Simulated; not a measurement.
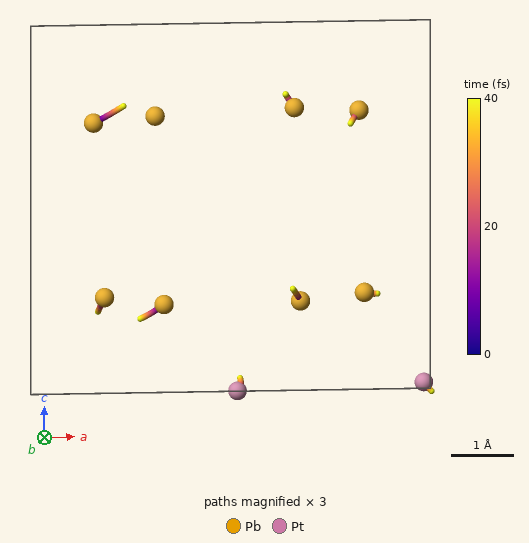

A Born-Oppenheimer molecular dynamics run of a 10-atom cell of PtPb$_{4}$, 40 fs long. Dots mark each atom's position at evenly spaced times, coloured by time; spheres stand at the starting positions. The excursions are magnified 3 times. Seen along the b axis in the simulation cell.

Computed with DFT, PAW plane waves, LDA. Settings: plane-wave cutoff 420 eV; k-point mesh 3 × 2 × 3; Gaussian smearing 0.1 eV; constant energy (NVE); velocities drawn for 900 K; time step 2 fs.

**How do the atoms move?**

Root-mean-square distances from the starting positions over the second half, with the common drift of all atoms taken out: Pb 0.10 Å, Pt 0.05 Å. The run lasts only 40 fs, too short to tell vibration from diffusion. The mean temperature in the second half is 976 K (standard deviation 19 K). The potential energy in the second half lies on average 8.8 meV per atom below the first frame. The total energy stays between −0.009 and 0.003 meV per atom of its start. A straight-line fit has a slope that amounts to −0.0094 meV per atom over 40 fs (under 0.1 % of the mean kinetic energy), and the ripple about it is under 0.1 % of the kinetic energy's fluctuation. With a drift under 2 % and a ripple under 7 %, the integration is accurate.

Limits of the set-up: the k-point mesh may be coarse for a cell with partly filled bands.

The run took of the order of 10 core-minutes on a shared host.
